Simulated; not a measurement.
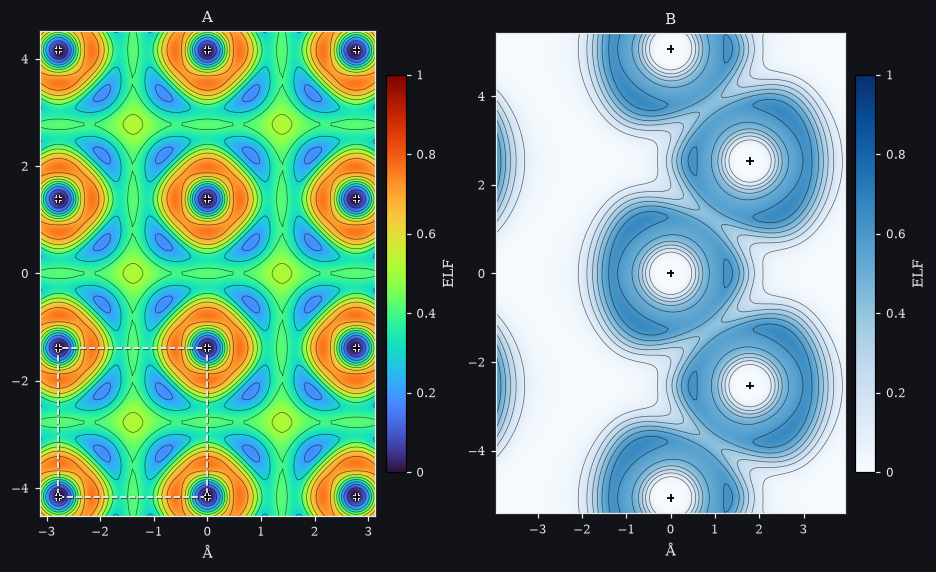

The electron localisation function of 2 systems, each on a plane through atoms (crosses mark nuclei in the plane).

Theory: DFT, BLYP, plane waves (420 eV) with PAW, scalar-relativistic.

System 1: Te, the (011) plane of the conventional cell. Space group Fd-3m; set up as Te, diamond; a generated structure, not necessarily the stable one; changed on purpose from its base cell (volume × 0.92); computed pressure about 2 GPa in this cell.

System 2: Ta, the (010) plane of the conventional cell. Space group Pm-3m; set up as Ta, simple cubic; a generated structure, not necessarily the stable one; a base cell at its own volume; computed without spin polarisation.

```
CELL_PARAMETERS angstrom
2.77823 0.00000 0.00000
0.00000 2.77823 0.00000
0.00000 0.00000 2.77823
ATOMIC_POSITIONS crystal
Ta 0.00000 0.00000 0.00000
```

### Match each panel to its system.

Panel A is system 2, Ta: the plane holds Ta. Ta–Ta (2.78 Å): the ELF is about 0.40 at the midpoint. Panel B is system 1, Te: the plane holds Te. Te–Te (3.11 Å): the ELF is about 0.40 at the midpoint.

Cost: of two timed runs behind this (BLYP equation of state), the shorter took 0.93 s of wall time and the longer 1.5 s, on 2 threads of Intel Xeon Platinum 8488C (Sapphire Rapids). The hosts were shared, so the times are rough. The program was a development build.
